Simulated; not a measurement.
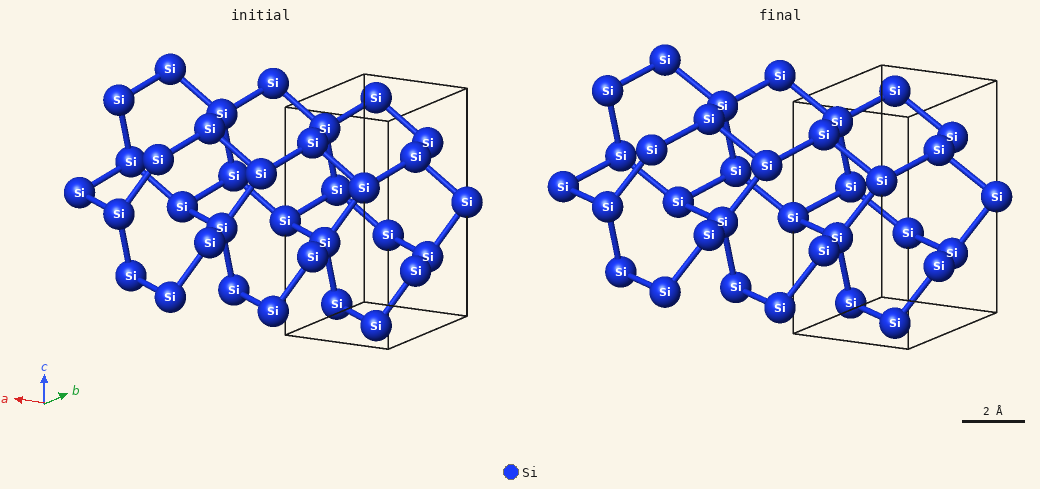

The structure of crystalline Si (a generated structure, set up in Ccce) (coarse preliminary run) before (left) and after (right) a relaxation, at one scale.

The picture is a ball-and-stick view of the cell of the calculation, repeated 3 × 1 × 1 with one cell outlined, seen from a free direction.

Level of theory: DFT PBE, scalar-relativistic, plane waves, PAW.

The input:
```yaml
crystal:
  lattice:
    - [1.74151783, -3.01639189, 0.0]
    - [1.74151783, 3.01639189, 0.0]
    - [0.0, 0.0, 8.26067559]
  atoms:
    - { symbol: Si, position: [0.0, 0.5, 0.33333363] }
    - { symbol: Si, position: [0.5, 0.0, 0.66666637] }
    - { symbol: Si, position: [0.5, 0.0, 0.16666637] }
    - { symbol: Si, position: [0.0, 0.5, 0.83333363] }
    - { symbol: Si, position: [0.0, 0.0, 0.5] }
    - { symbol: Si, position: [0.5, 0.5, 0.0] }
basis:
  ecutwfc: 420
kpoints:
  mp_grid: { grid: [6, 6, 2] }
hamiltonian:
  xc: pbe
scf:
  occupations: { method: gaussian, width: 0.1 }
  lower_state_search: "off"
output:
  forces: true
  stress: true
  eigenvalues: true
relax:
  adjacent_minimum: "off"
  f_tol: 0.04
  max_steps: 70
  cell: { stress_tol: 0.4 }
```

Command:
```bash
dft run input.yaml --threads 1 --pin off --max-ram 2560MiB --backend cpu --events-out ev --progress --plain --runs-dir out
```

Q: Summarise the run.

A: The largest moves relative to the cell, 0.006 Å, are those of Si1, Si2, Si3 and Si4. Si1 goes along +c. The drawn cell changes as follows: a = b 3.483 → 3.883 Å (+11.5 %), c 8.261 → 8.410 Å (+1.8 %), γ 120.0° → 120.7°; the volume changes by +25.7 %. Among the contacts that change: Si1–Si3 2.220 → 2.385 Å. Bond angles that change, for instance: Si5–Si1–Si5 103.3° → 108.6°, Si1–Si5–Si2 94.4° → 90.2°, Si3–Si1–Si3 103.3° → 107.3°. The space group stays Ccce (No. 68). After 4 accepted moves (5 points after the start) the energy has fallen by 353 meV per atom. The largest force component goes from 0.059 to 0.001 eV/Å. The pressure goes from 34.39 to 0.02 GPa. The SCF was repeated once at an unchanged geometry on a basis and grid sized afresh for the cell, which shifted the energy by 2.9 meV per atom at most. The run took 17 s on 1 thread of Arm Neoverse V1, with other jobs on the host, peak memory 0.35 GiB.

Limits of the set-up: the k-point mesh may be coarse for a cell with partly filled bands.
